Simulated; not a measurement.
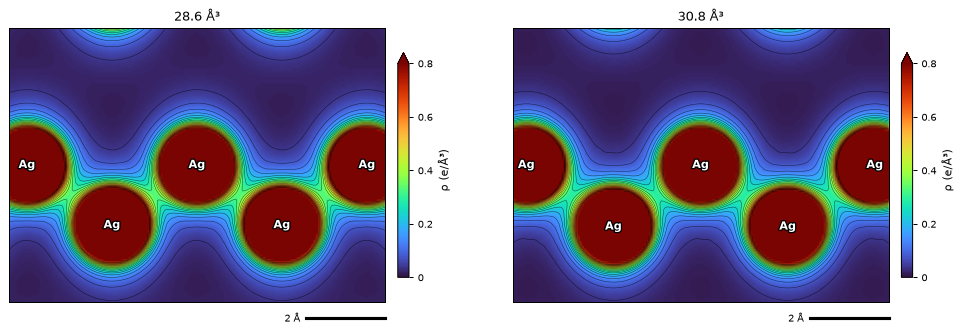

Ag. The valence charge density (pseudo) of cells scaled evenly to different volumes (given per atom above each panel), on the (11̄0) plane of each (indices in the axes of the cell below), at one length scale and on one colour scale.

A generated structure, not necessarily the stable one.

Level of theory: DFT, PBEsol, plane waves (420 eV) with PAW, scalar-relativistic.

Core electrons are frozen (PAW), and the valence fields are smoothed inside the atomic spheres.

The largest cell:

```
Ag
1.0
     0.00000    3.13431    3.13431
     3.13431    0.00000    3.13431
     3.13431    3.13431    0.00000
Ag
2
Direct
  0.12500 0.12500 0.12500
  0.87500 0.87500 0.87500
```

| volume (Å³/atom) | Ag–Ag contact in the plane (Å) | ρ at its midpoint (e/Å³) | pressure (GPa) | 
| --- | --- | --- | --- |
| 28.59 | 2.648 | 0.328 | −1.5 | 
| 29.69 | 2.682 | ? | ? | 
| 30.79 | 2.714 | 0.289 | −3.4 | 

**Estimate the missing row, and compare with the calculation.**

Over the known rows ln ρ falls by 1.92 per Å of Ag–Ag distance (the line through the two), which gives 0.307 e/Å³ at 2.682 Å; the calculation gives 0.308 e/Å³. For the pressure, a straight line in volume between the neighbouring rows gives −2.5 GPa; the calculation gives −2.6.

Time and hardware: 3 timed runs behind this (PBEsol equation of state; inputs of 2 atoms) took 1.7 to 2 s of wall time each, on 2 threads (processor not recorded). The program was a development build.
